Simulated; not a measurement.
# Calculations on CaC₂

## 1. Relaxation

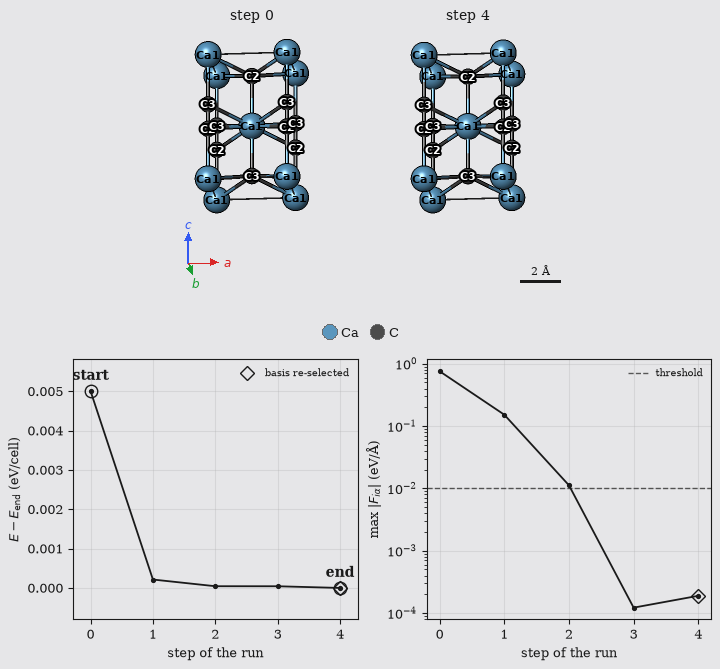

First and last geometry of a relaxation of crystalline CaC2 (built on the CaC2 type), with the history of the run. Style: ball-and-stick. Shown: the conventional cell (2 times the calculation's cell), from a free direction. Lengths and directions refer to the drawn axes.

Case: volume × 1.070.

Level of theory: DFT PBE, scalar-relativistic, plane waves, PAW. Set-up: plane-wave cutoff 420 eV; k-point mesh 12 × 12 × 12; occupations gaussian; smearing width 0.05 eV; no spin polarisation; cell relaxed at fixed volume; force threshold 0.01 eV/Å; at most 40 steps.

### Did the run converge, and what did it change?

It converged. The atoms keep their places relative to the cell (all moves are under 0.005 Å). The drawn cell changes at constant volume: a = b 3.992 → 4.003 Å (+0.3 %), c 6.493 → 6.457 Å (−0.6 %). Among the contacts that change: Ca1–C2 2.610 → 2.597 Å, C2–C3 1.274 → 1.263 Å, Ca1–C2 (another image) 2.894 → 2.900 Å. The space group stays I4/mmm (No. 139). Over 3 accepted moves (4 points after the start) the energy falls by 5.0 meV per cell of the calculation. The largest force component goes from 0.76 to 0.00019 eV/Å. The pressure goes from −4.17 to −3.09 GPa. The SCF was repeated once at an unchanged geometry on a basis and grid sized afresh for the cell, which shifted the energy by less than 0.05 meV per cell of the calculation at most.

## 2. Relaxation

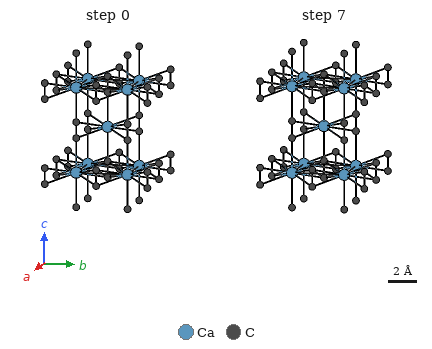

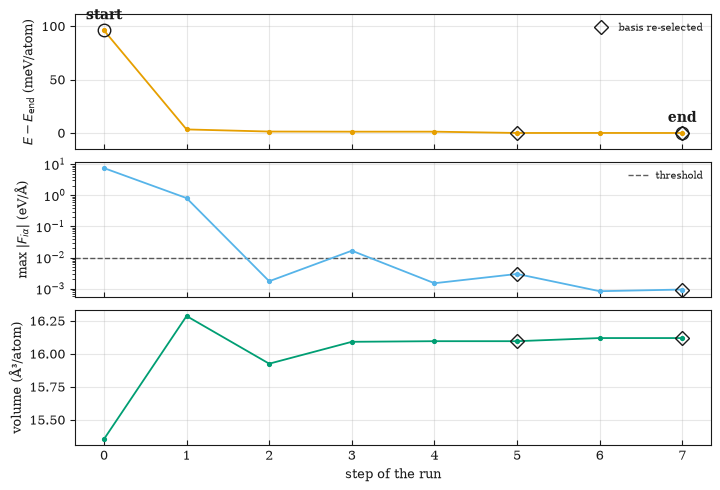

First and last geometry of a relaxation of solid CaC2 (built on the CaC2 type), with the history of the run. The picture is a ball-and-stick view of the conventional cell (2 times the calculation's cell), seen slightly off an axis. Lengths and directions refer to the drawn axes.

The calculation used an electronic-structure code, DFT PBE, scalar-relativistic, plane waves, PAW. Settings: plane-wave cutoff 420 eV; k-point mesh 12 × 12 × 12; occupations gaussian; smearing width 0.05 eV; no spin polarisation; cell and atoms relaxed; force threshold 0.01 eV/Å; at most 60 steps.

Question: Read the history and describe the run.

Answer: It converged. The largest moves relative to the cell, 0.029 Å, are those of C atoms. Ca stays in place. The drawn cell changes as follows: a = b 3.830 → 3.890 Å (+1.6 %), c 6.281 → 6.392 Å (+1.8 %); the volume changes by +5.0 %. Near-neighbour distances that change, for instance: C–C 1.181 → 1.260 Å, C–Ca 2.772 → 2.822 Å, C–Ca 2.550 → 2.566 Å. The space group stays I4/mmm (No. 139). After 5 accepted moves (7 points after the start) the energy has fallen by 96.1 meV per atom. The largest force component goes from 7.5 to 0.00094 eV/Å. Pressure: 12.23 GPa at the start and 0.01 GPa at the end. At 2 points the geometry stayed and the basis and grid were re-selected for the new cell (energy shift of 1.2 meV per atom at most each time).

## 3. Distortion

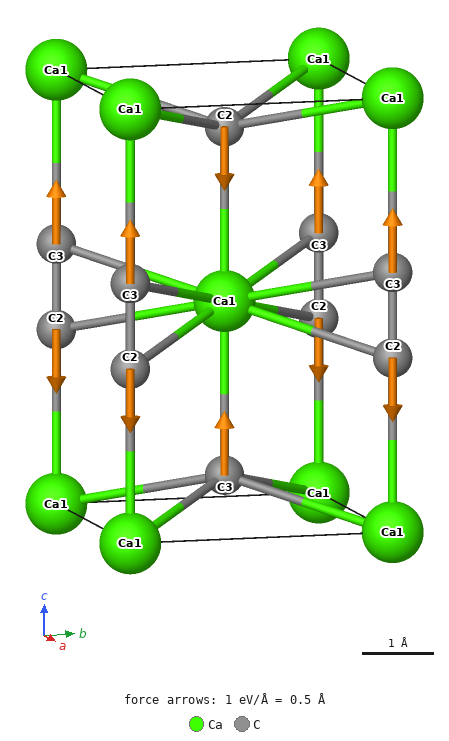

A changed version of crystalline CaC$_{2}$ (built on the CaC2 type), with the computed forces as orange arrows. Besides, the cell is strained by −2.0 % along c and none across it (volume −2.0 %). The picture is a ball-and-stick view of the conventional cell (2 times the calculation's cell), seen slightly off an axis. Lengths and directions refer to the drawn axes.

Theory: DFT PBE, scalar-relativistic, plane waves, PAW. Set-up: plane-wave cutoff 420 eV; k-point mesh 12 × 12 × 12; occupations gaussian; smearing width 0.05 eV; no spin polarisation.

Q: Describe the distortion and the response.

A: The atoms keep their fractional coordinates. No relaxation follows. Near-neighbour distances before and after: C–Ca 2.566 → 2.514 Å, C–C 1.260 → 1.235 Å. The space group stays I4/mmm (No. 139). The energy rises by 11.7 meV per atom. Pressure: 0.0 GPa before, 4.2 GPa after. The principal stresses (compression positive) are 12.0 GPa along c and 0.3 GPa across it. The largest forces, 1.9 eV/Å, act on C2 and C3; on C2 it points along −c.

Wall time of the runs with 3 atoms in the input: PBE single point, 2.1 s; PBE fixed-volume relaxation, 12 s; PBE cell relaxation, 20 s. They ran on 2 threads of Arm Neoverse V2. Launch command: `dft run input.yaml --threads 2 --pin off --max-ram 2662MiB --backend cpu --events-out ev --progress --plain --runs-dir out`. Each time covers all that its run computed. The hosts were shared, and the program was a development build.
